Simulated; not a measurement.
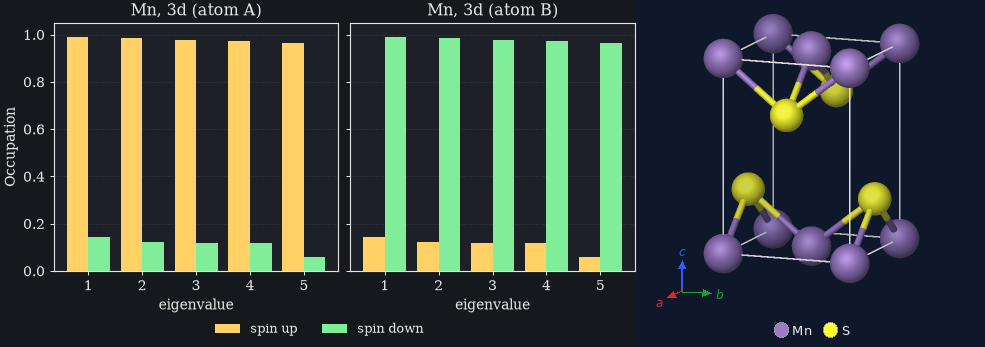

Eigenvalues of the local occupation matrix of the d shell, one panel for each unlike atom (Löwdin-orthogonalised atomic projectors). The structure is drawn too.

System: MnS, space group P4/nmm (No. 129), 8 atoms in the cell, antiPbO type.

```cif
data_structure
_symmetry_space_group_name_H-M 'P 1'
_symmetry_Int_Tables_number 1
_cell_length_a 5.6504
_cell_length_b 7.9909
_cell_length_c 5.8501
_cell_angle_alpha 90.000
_cell_angle_beta 90.000
_cell_angle_gamma 45.000
_cell_volume 186.78
loop_
_atom_site_label
_atom_site_type_symbol
_atom_site_fract_x
_atom_site_fract_y
_atom_site_fract_z
_atom_site_occupancy
Mn1 Mn 0.00000 0.00000 0.00000 1
Mn2 Mn 0.50000 0.00000 0.00000 1
S1 S 0.50000 0.75000 0.26700 1
S2 S 0.00000 0.25000 0.73300 1
Mn3 Mn 0.00000 0.50000 0.00000 1
Mn4 Mn 0.50000 0.50000 0.00000 1
S3 S 0.50000 0.25000 0.26700 1
S4 S 0.00000 0.75000 0.73300 1
```

DFT PBE+U, scalar-relativistic, plane waves, PAW, Ueff = 1 eV on Mn atom 1 d; Ueff = 1 eV on Mn atom 2 d; Ueff = 1 eV on Mn atom 5 d; Ueff = 1 eV on Mn atom 6 d, spin-polarised, 5×5×3 k mesh, 420 eV cutoff, Gaussian smearing of 0.05 eV.

> What configuration do these occupations show?

Counting eigenvalues over 0.6 as filled, Mn (atom A) has 5 filled d states (d⁵), 5 up and 0 down, high spin; the eigenvalues sum to 5.5; Mn (atom B) has 5 filled d states (d⁵), 0 up and 5 down, high spin; the eigenvalues sum to 5.5. The small eigenvalues come from mixing with neighbours' orbitals.

Start of the run: natural orbitals of the symmetric run, filled by rank. Such runs often end in metastable states, so this need not be the lowest one. The atoms aren't at rest in this cell (largest force 1.9 eV/Å), so the relaxed material can differ.

Timing: the run behind this (8 atoms in its input) took 17 s of wall time on 4 threads of Arm Neoverse N1, with a peak memory of 0.83 GiB. Command: `dft run input.yaml --threads 4 --pin off --max-ram 6144MiB --backend cpu --events-out ev --progress --plain --runs-dir out`. The host was shared with other jobs. The program was a development build.
